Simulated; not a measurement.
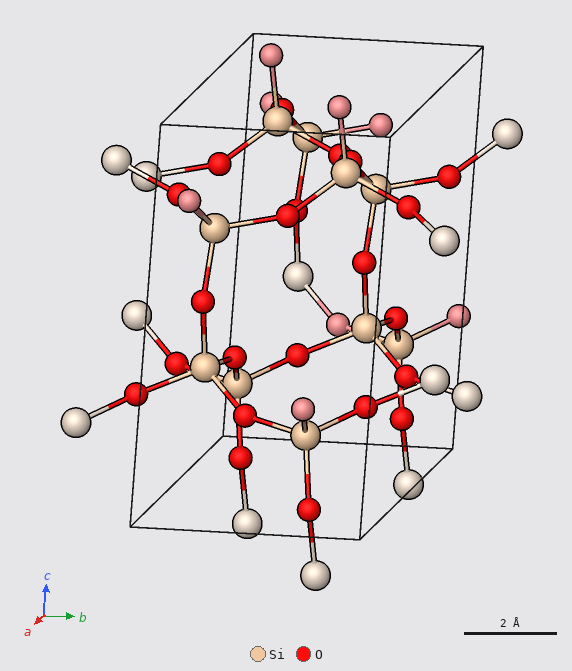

Ball-and-stick representation of a periodic structure, projected slightly off an axis. The conventional unit cell is outlined; an atom on or near a face, edge or corner is repeated at each equivalent position. Every bond is drawn to its end, so some atoms lie outside the box, in fainter colours.

SiO2, space group Cc (No. 9), a = 8.741 Å, b = 5.149 Å, c = 8.838 Å, α = 90.00°, β = 108.96°, γ = 90.00°. The cell started as a structure type filled with these elements by a generator (whether the compound takes this form wasn't checked). Earlier steps of the study may have refined or changed the cell and positions. An electronic-structure calculation with the program was run on it.

This one geometry was computed with an electronic-structure code (DFT, plane waves, PAW) at three levels of theory: PBEsol, PBE and r2SCAN.

Which level gives the highest pressure at this volume, and what does that say about its equilibrium volume?

Answer. Highest: PBE (0.0 GPa), which points to the largest equilibrium volume. Lowest, with the smallest volume: r2SCAN (-4.2 GPa). Levels within 0.5 GPa of each other can't be told apart.

How does the band gap change with the level of theory?

Answer. PBEsol: a gap of 5.54 eV, indirect; PBE: a gap of 5.55 eV, indirect; r2SCAN: a gap of 6.18 eV, indirect.

Collect the results in a table.

Answer.
| level | cutoff (eV) | k-mesh of the run's cell | gap (eV) | pressure (GPa) |
| --- | --- | --- | --- | --- |
| PBEsol | 420 | 6×6×4 | 5.54 | -2.1 |
| PBE | 420 | 6×6×4 | 5.55 | 0.0 |
| r2SCAN | 500 | 6×6×4 | 6.18 | -4.2 |

Gaps are taken on the k-mesh or band path of each run.

Wall time of the runs with 12 atoms in the input: PBE single point, 86 s; PBEsol single point, 98 s; r2SCAN single point, 2.7 min. They ran on 4 threads of Arm Neoverse V1. Launch command: `dft run input.yaml --threads 4 --pin off --max-ram 8192MiB --backend cpu --events-out ev --progress --plain --runs-dir out`. The times give a sense of scale, and aren't a controlled comparison. The hosts were shared with other jobs. The program was a development build.
